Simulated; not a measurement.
## Geometry relaxation of Nb2O5

The run: geometry relaxation of Nb2O5 (I4/mmm, 7 atoms in the cell). Method and program: DFT PBE, scalar-relativistic, plane waves, PAW, no spin polarisation.

The structure was made by a generator, so it may or may not be a known phase. Figures and captions count atoms from 1; the log counts them from 0 in places.

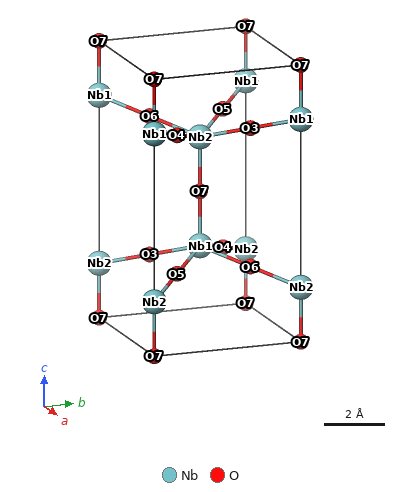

**Figure 1.** The structure as given in the input (ball-and-stick view of the cell 2 times as large as that of the calculation, set on its symmetry axes, seen slightly off an axis; atoms are numbered from 1 in the order of the input). Near neighbours in the crystal (not all of them lie inside the picture): Nb has 5 O at 1.90 to 1.93 Å; O has 2 Nb at 1.90 to 1.93 Å.

Input
```yaml
crystal:
  lattice:
    - [-2.6350076061, 2.6350076061, 4.8274866148]
    - [2.6350076061, -2.6350076061, 4.8274866148]
    - [2.6350076061, 2.6350076061, -4.8274866148]
  atoms:
    - { symbol: Nb, position: [0.803410727, 0.803410727, 0.0] }
    - { symbol: Nb, position: [0.196589273, 0.196589273, 0.0] }
    - { symbol: O, position: [0.5, 0.5, 0.5] }
    - { symbol: O, position: [0.0, 0.5, 0.0] }
    - { symbol: O, position: [0.5, 0.0, 0.0] }
    - { symbol: O, position: [0.0, 0.0, 0.5] }
    - { symbol: O, position: [0.0, 0.0, 0.0] }
basis:
  ecutwfc: 420
kpoints:
  mp_grid: { grid: [8, 8, 8] }
hamiltonian:
  xc: pbe
scf:
  occupations: { method: gaussian, width: 0.02 }
output:
  forces: true
  stress: true
  eigenvalues: true
  write_density: true
  write_potential: true
  elf: true
  volumetric_format: npy
relax:
  adjacent_minimum: "off"
  f_tol: 0.01
  max_steps: 80
  cell: { stress_tol: 0.05 }
```

Run on 1 thread of Arm Neoverse V1, 24 GiB of memory available, shared host.

Command:
```bash
dft run input.yaml --threads 1 --pin off --max-ram 2560MiB --backend cpu --events-out ev --progress --plain --runs-dir out
```

The program's output
```
Engine: dft, aarch64-unknown-linux-gnu
Pseudopotentials: kind: paw
Pseudopotential: Nb, paw, valence charge 13, recommended cutoff 420 eV (normal), Nb.paw
Pseudopotential: O, paw, valence charge 6, recommended cutoff 420 eV (normal), O.paw
Functional definition: PBE
  parameter kappa = 0.804
  parameter beta = 0.06672455060314922
  exchange = pbe_x(kappa = kappa, mu = beta*pi^2/3)
  correlation = pbe_c(beta = beta)
Crystal: 7 atoms, lattice volume = 134.074 Å³
Basis set: ecut = 420 eV, 2625 PW (Γ), exchange–correlation on 90×90×90 points (8 copies of the dense FFT grid, shifted against one another)
Bands: 35, of which v1, the nominal top of the filled ones, is band 28 counted from 1 (27 counted from 0)
Symmetry: 16 space group operations
Space group: I4/mmm (ITA 139), of the structure as read, at distance tolerance 5.1e-5 Å
k-points: 59 of 512
Non-local potential: Nb, projectors of the file, l = 0: 3, l = 1: 2, l = 2: 2, l = 3: 1
Non-local potential: O, projectors of the file, l = 0: 2, l = 1: 2, l = 2: 1
PAW form: soft (Blöchl's): semilocal exchange-correlation on the pseudo side does not see the compensation charge
PAW one-centre angular grid: Nb, 590 points (default); XC on 64 Gauss nodes
PAW one-centre angular grid: O, 110 points (default); XC on 64 Gauss nodes
Initial density: superposition of atomic densities (neutral atoms: chi_scale 0, normalization atom), corrected by the library's trained network
Initial wavefunctions: pseudopotential atomic-orbital guess
Functional: x = pbe(κ = 0.804, μ = 0.2195149727645171), c = pbe(β = 0.06672455060314922)
SCF iter   1: F=—  HF=-11947.298996 eV  |F-HF|=—  |Δ(HF+E_count)|=         —  Δρ=5.16e-3  dr2=1.77e-2  ethr=1.77e-3  ⟨swp⟩=5.9  Hψ=8269  notcnv=0
preconditioner: auto → Resta (q_TF=auto, 2.359 Å⁻¹)  ε∞=4.8  [insulator: Δε(μ)=0.986 eV  Ē_g=10.377 eV  σ=0.020 eV  W_gap=1.00  n_scr=30 (ndim 8)  ℏωp=20.3 eV  f_vac=0.320  D(μ)=0.00/eV (n_scr^D=0)  ε∞_Penn≈4.8]
SCF iter   2: F=—  HF=-11947.300947 eV  |F-HF|=—  |Δ(HF+E_count)|=   1.95e-3  Δρ=2.64e-3  dr2=5.09e-3  ethr=3.16e-5  ⟨swp⟩=2.2  Hψ=3689  notcnv=0  defer=132
SCF iter   3: F=—  HF=-11947.302286 eV  |F-HF|=—  |Δ(HF+E_count)|=   1.34e-3  Δρ=1.31e-3  dr2=1.82e-3  ethr=9.08e-6  ⟨swp⟩=2.0  Hψ=3084  notcnv=0  defer=132
SCF iter   4: F=—  HF=-11947.303549 eV  |F-HF|=—  |Δ(HF+E_count)|=   1.26e-3  Δρ=2.84e-4  dr2=2.86e-4  ethr=3.25e-6  ⟨swp⟩=2.0  Hψ=3028  notcnv=0  defer=132
SCF iter   5: F=—  HF=-11947.303811 eV  |F-HF|=—  |Δ(HF+E_count)|=   2.62e-4  Δρ=2.88e-4  dr2=1.12e-4  ethr=5.10e-7  ⟨swp⟩=2.0  Hψ=3273  notcnv=0  defer=132
SCF iter   6: F=—  HF=-11947.303795 eV  |F-HF|=—  |Δ(HF+E_count)|=   1.64e-5  Δρ=9.02e-5  dr2=1.02e-5  ethr=2.00e-7  ⟨swp⟩=2.0  Hψ=2962  notcnv=0  defer=132
SCF iter   7: F=—  HF=-11947.304004 eV  |F-HF|=—  |Δ(HF+E_count)|=   2.09e-4  Δρ=1.70e-5  dr2=4.07e-7  ethr=1.81e-8  ⟨swp⟩=2.0  Hψ=2909  notcnv=0  defer=132
SCF iter   8: F=-11947.304004 eV  HF=-11947.304004 eV  |F-HF|=3.47e-8  |Δ(HF+E_count)|=   5.70e-7  Δρ=3.58e-6  dr2=2.56e-8  ethr=1.79e-10  ⟨swp⟩=13.4  Hψ=14199  notcnv=0
SCF 1 converged in 8 iterations: F = -11947.304004 eV  dr2 = 2.56e-8
  greatest PAW one-centre occupation: 0.999 electrons in one spin orbital (limit 2), on the Nb atom at site 1 (counted from 0), in its partial waves of l = 0
relax step   1: F+E_penalty+E_count = -11947.30400411 eV  Δ(F+E_penalty+E_count) = +0.000e0 eV  max|allowed force component| = 2.163e-3 eV/Å  Δτ_max = 0.0000 Å  P = -0.011 GPa  Ω = 134.074 Å³  (8 SCF iters, dr2 threshold 1.00e-7 eV, accepted)
Initial density: handed on by an earlier stage of this run
Initial wavefunctions: pseudopotential atomic-orbital guess (no wavefunctions were taken with the density)
iter 1 solved again at ethr=3.68e-8 eV; its pass at ethr=3.10e-3 eV (dr2=2.06e-5 eV) is discarded
SCF iter   1: F=—  HF=-11947.303792 eV  |F-HF|=—  |Δ(HF+E_count)|=         —  Δρ=3.73e-6  dr2=2.49e-8  ethr=3.68e-8  ⟨swp⟩=3.8  Hψ=14697  notcnv=0
preconditioner: auto → Resta (q_TF=auto, 2.359 Å⁻¹)  ε∞=4.8  [insulator: Δε(μ)=1.054 eV  Ē_g=10.406 eV  σ=0.020 eV  W_gap=1.00  n_scr=30 (ndim 8)  ℏωp=20.3 eV  f_vac=0.320  D(μ)=0.00/eV (n_scr^D=0)  ε∞_Penn≈4.8]
SCF iter   2: F=—  HF=-11947.304004 eV  |F-HF|=—  |Δ(HF+E_count)|=   2.12e-4  Δρ=2.41e-6  dr2=1.24e-8  ethr=4.44e-11  ⟨swp⟩=2.2  Hψ=3716  notcnv=0
SCF iter   3: F=—  HF=-11947.304004 eV  |F-HF|=—  |Δ(HF+E_count)|=   1.97e-8  Δρ=1.71e-6  dr2=3.15e-9  ethr=2.21e-11  ⟨swp⟩=2.0  Hψ=2844  notcnv=0
SCF iter   4: F=—  HF=-11947.304004 eV  |F-HF|=—  |Δ(HF+E_count)|=  9.09e-12  Δρ=6.67e-7  dr2=3.98e-10  ethr=5.63e-12  ⟨swp⟩=2.0  Hψ=3099  notcnv=0
SCF iter   5: F=—  HF=-11947.304004 eV  |F-HF|=—  |Δ(HF+E_count)|=  3.64e-12  Δρ=3.39e-7  dr2=7.04e-11  ethr=1.00e-12  ⟨swp⟩=4.9  Hψ=9988  notcnv=0
SCF iter   6: F=-11947.304004 eV  HF=-11947.304004 eV  |F-HF|=1.64e-11  |Δ(HF+E_count)|=  1.02e-10  Δρ=1.48e-7  dr2=2.94e-11  ethr=1.00e-12  ⟨swp⟩=6.0  Hψ=9267  notcnv=0
SCF 2 converged in 6 iterations: F = -11947.304004 eV  dr2 = 2.94e-11
relax step   2: F+E_penalty+E_count = -11947.30400411 eV  Δ(F+E_penalty+E_count) = -6.732e-9 eV  max|allowed force component| = 2.183e-3 eV/Å  Δτ_max = 0.0000 Å  P = -0.011 GPa  Ω = 134.074 Å³  stress off target by 1.23e-2 GPa  SCF on the basis re-selected at this cell (its energy is not comparable with the rows above)  (6 SCF iters)
```

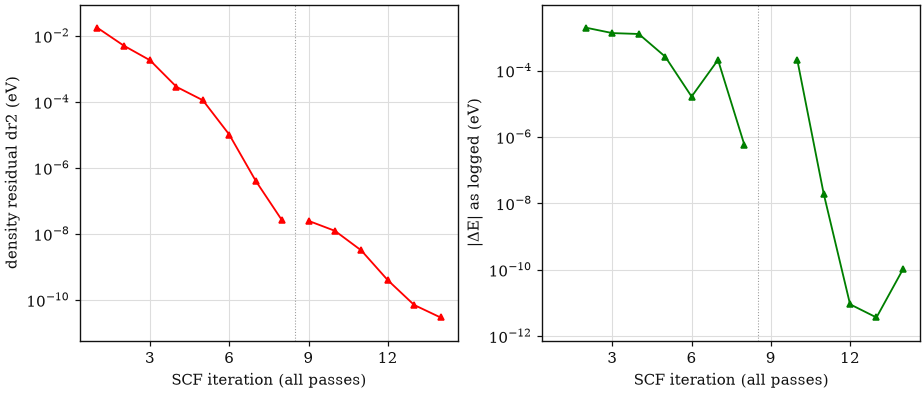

**Figure 2.** Convergence of the self-consistent field: density residual dr2 and size of the energy change against the SCF iteration. The dotted lines part the SCF passes of the relaxation: geometry steps, rejected trials and re-solves on a re-selected basis. The passes take 8 and 6 iterations.

```
basis re-selected at this cell: Δ(F+E_penalty+E_count) = -6.732e-9 eV, ΔP = +0.000 GPa vs the last step (what re-selecting the basis moved, of the pressure what is left beyond the Pulay correction that the steps carried, after the strain that the cell walked since its last selection, with what the two solves' SCF thresholds leave and, on support functions, any second-order correction that the steps lacked; it is no measure of the basis error at this ecutwfc). This SCF's stress stands 1.23e-2 GPa from its target on what of the cell is left free (relax.cell.stress_tol is 5.00e-2 GPa) and its largest allowed force component is 2.18e-3 eV/Å (relax.f_tol is 1.00e-2 eV/Å): within both
SCF converged after 6 iterations
Free energy (F): -11947.304004 eV
Harris-Foulkes:  -11947.304004 eV  (|F-HF|=1.64e-11)
Internal energy: -11947.304004 eV  (E = F + TS)
E sigma→0 (E₀):  -11947.304004 eV
Fermi energy:    4.443433 eV
--- Per-component energies (eV) ---
  E_band       = -663.565400
  E_kinetic    = 1658.558023
  E_local      = -6045.642196  (includes V_loc(G=0)·N_el)
  E_nonlocal   = 469.205054
  E_hartree    = 2268.158458
  E_xc         = -717.393546
  E_vxc        = -892.531986  (∫ρ·V_xc dr)
  E_paw        = -6933.779437  (= ΣΔE_a)
  E_vpaw       = -389.483415  (= ΣTr[D̂ρ^β])
  E_aug_tail   = 0.012295  (compensation charges beyond the density's cutoff)
  E_ewald      = -2646.422655
  E_smearing   = -0.000000  (= −TS)
  E_closure    = -0.000000  (closes the sum)
  Σ components = -11947.304004   (vs F -11947.304004, Δ=0.00e0)
--- Forces (eV/Å), atoms counted from 1 ---
  atom   1  Nb     0.00000000    -0.00000000     0.00218318
  atom   2  Nb     0.00000000     0.00000000    -0.00218318
  atom   3  O      0.00000000     0.00000000     0.00000000
  atom   4  O      0.00000000    -0.00000000     0.00000000
  atom   5  O      0.00000000    -0.00000000    -0.00000000
  atom   6  O      0.00000000     0.00000000     0.00000000
  atom   7  O      0.00000000     0.00000000     0.00000000
  max |Σ_I F_I| component: 1.04e-17 eV/Å
--- Stress (GPa, compression-positive) ---
       -0.010277       0.000000       0.000000
        0.000000      -0.010277      -0.000000
        0.000000       0.000000      -0.012341
  P = ⅓ Tr σ = -0.0110 GPa (-0.110 kbar)
--- Band table (eV; the first three rows and the last of 59) ---
  k-point 0: bands = ["-51.7878", "-51.7790", "-28.1920", "-28.0382", "-28.0261", "-28.0261", "-27.8606", "-27.8606", "-14.2762", "-13.7735", "-13.5066", "-12.4923", "-12.4923", "-2.3831", "-2.1017", "-1.3630", "-1.1861", "-1.1861", "-1.1675", "0.8849", "0.9763", "0.9763", "1.9790", "1.9790", "2.4633", "2.7224", "2.7224", "3.9163", "4.9699", "5.2598", "5.2598", "6.1750", "8.0925", "8.7372", "8.8894"]
  k-point 1: bands = ["-51.7873", "-51.7795", "-28.1920", "-28.0463", "-28.0273", "-27.9936", "-27.8863", "-27.8596", "-14.2531", "-13.7203", "-13.4250", "-12.6850", "-12.4984", "-2.2431", "-1.9938", "-1.1864", "-1.1852", "-1.1116", "-1.0216", "0.7071", "0.8269", "0.9623", "1.6685", "1.9715", "2.2292", "2.3370", "2.5562", "3.7426", "5.2793", "5.5025", "5.7643", "6.3518", "8.2850", "8.6678", "8.9378"]
  k-point 2: bands = ["-51.7862", "-51.7806", "-28.1910", "-28.0479", "-28.0304", "-27.9485", "-27.9325", "-27.8572", "-14.2208", "-13.6589", "-13.1163", "-13.1162", "-12.5130", "-2.1794", "-1.7355", "-1.1832", "-1.0515", "-0.6739", "-0.4679", "-0.0946", "0.7706", "0.9043", "1.3826", "1.7411", "1.9145", "1.9587", "2.2642", "3.2171", "5.3090", "6.5018", "6.6355", "6.8151", "8.1776", "8.2268", "8.9504"]
  k-point 58: bands = ["-51.7855", "-51.7814", "-28.1779", "-28.0534", "-28.0308", "-28.0308", "-27.8558", "-27.8558", "-14.1593", "-13.8869", "-13.5048", "-12.4953", "-12.4953", "-2.3926", "-1.7772", "-1.5197", "-1.3870", "-0.4021", "-0.4021", "-0.0917", "-0.0917", "0.4416", "1.7848", "1.7848", "2.4226", "2.6527", "2.6527", "3.9158", "5.0498", "6.9288", "6.9288", "8.2807", "8.2807", "8.3496", "8.5407"]
--- Relaxed structure (1 steps of the walk, 1 accepted, 1 SCFs on fresh bases) ---
  F+E_penalty+E_count = -11947.30400411 eV   max|allowed force component| = 2.183e-3 eV/Å   (the final SCF, on the basis selected at the relaxed cell)
  cell:  # Å, volume = 134.0741 Å³
    - [-2.6350076061, 2.6350076061, 4.8274866148]
    - [2.6350076061, -2.6350076061, 4.8274866148]
    - [2.6350076061, 2.6350076061, -4.8274866148]
  atoms:
    - { symbol: Nb, position: [0.8034107270000002, 0.8034107270000002, 0.0] }
    - { symbol: Nb, position: [0.196589273, 0.196589273, 0.0] }
    - { symbol: O, position: [0.5, 0.5, 0.5] }
    - { symbol: O, position: [0.0, 0.5, 0.0] }
    - { symbol: O, position: [0.5, 0.0, 0.0] }
    - { symbol: O, position: [0.0, 0.0, 0.5] }
    - { symbol: O, position: [0.0, 0.0, 0.0] }
```

Trajectory as extended XYZ (Å, eV, eV/Å), 2 frames, from step=1 to step=2
```
7
Lattice="-2.6350 2.6350 4.8275 2.6350 -2.6350 4.8275 2.6350 2.6350 -4.8275" Properties=species:S:1:pos:R:3:forces:R:3 step=1 energy=-11947.30400 pressure_GPa=-0.01
Nb    0.0000    0.0000    7.7569    0.0000   0.0000   0.0022
Nb    0.0000    0.0000    1.8981    0.0000   0.0000  -0.0022
O     1.3175    1.3175    2.4137    0.0000   0.0000   0.0000
O     1.3175   -1.3175    2.4137    0.0000   0.0000   0.0000
O    -1.3175    1.3175    2.4137    0.0000   0.0000   0.0000
O     1.3175    1.3175   -2.4137    0.0000   0.0000   0.0000
O     0.0000    0.0000    0.0000    0.0000   0.0000   0.0000
7
Lattice="-2.6350 2.6350 4.8275 2.6350 -2.6350 4.8275 2.6350 2.6350 -4.8275" Properties=species:S:1:pos:R:3:forces:R:3 step=2 energy=-11947.30400 pressure_GPa=-0.01
Nb    0.0000    0.0000    7.7569    0.0000   0.0000   0.0022
Nb    0.0000    0.0000    1.8981    0.0000   0.0000  -0.0022
O     1.3175    1.3175    2.4137    0.0000   0.0000   0.0000
O     1.3175   -1.3175    2.4137    0.0000   0.0000   0.0000
O    -1.3175    1.3175    2.4137    0.0000   0.0000   0.0000
O     1.3175    1.3175   -2.4137    0.0000   0.0000   0.0000
O     0.0000    0.0000    0.0000    0.0000   0.0000   0.0000
```

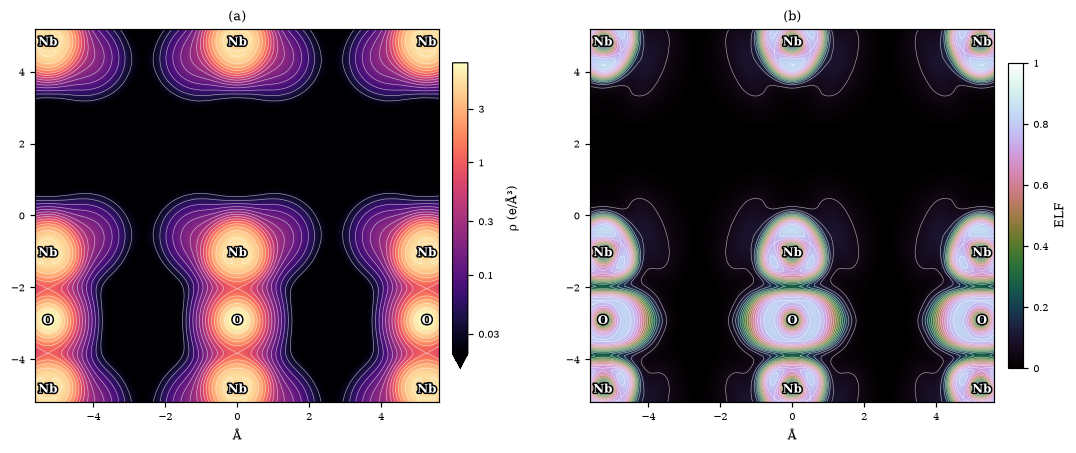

**Figure 3.** (a) valence pseudo-density; (b) ELF on the (100) plane of the conventional cell. The plane passes through Nb and O nuclei. Nb–O (1.90 Å): the density is about 1.1 e/Å³ at the midpoint; the ELF peaks at about 0.80 in the valence shell of O, 0.5 Å from its nucleus, and drops to about 0.25 between the two atoms. The density dies away to nearly zero in the voids. The strong features right at Nb lie inside the PAW spheres (semicore, d or f shells) and say nothing about bonding. The plotted fields are those of the smooth pseudo-waves, so they aren't physical inside the PAW spheres.

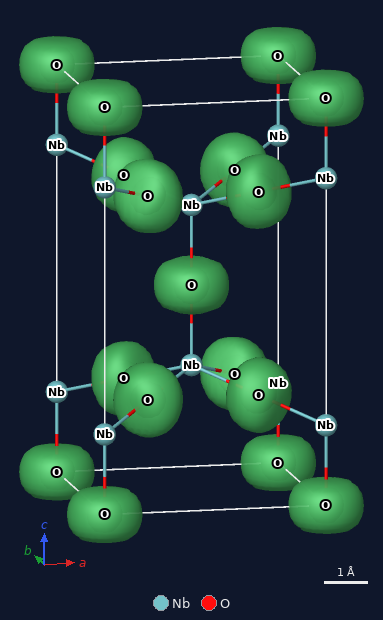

**Figure 4.** Isosurface of the ELF at 0.75 (green), seen slightly off an axis. Only the valence region is drawn (cores and ρ < 0.01 e/Å³ removed). Sticks mark near contacts. The outline is the cell set on symmetry axes. Values along some short contacts: Nb–O (1.90 Å): the ELF peaks at about 0.80 in the valence shell of O, 0.5 Å from its nucleus, and drops to about 0.25 between the two atoms.

Key numbers

| quantity | value |
| --- | --- |
| outcome | converged |
| space group (tolerance 0.01 Å) | I4/mmm (139) |
| electrons treated | 56 |
| free energy | −11947.3040 eV |
| Fermi energy | 4.443 eV |
| gap on the k-point mesh | 1.05 eV |
| pressure | −0.01 GPa |
| final volume | 134.07 Å³ |
| largest force (length of the vector) at the end | 0.002 eV/Å |
| final cell | a = 6.098 Å, b = 6.098 Å, c = 6.098 Å, α = 128.80°, β = 128.80°, γ = 75.33° |
| wall time | 36 s |
| peak memory | 0.52 GiB |
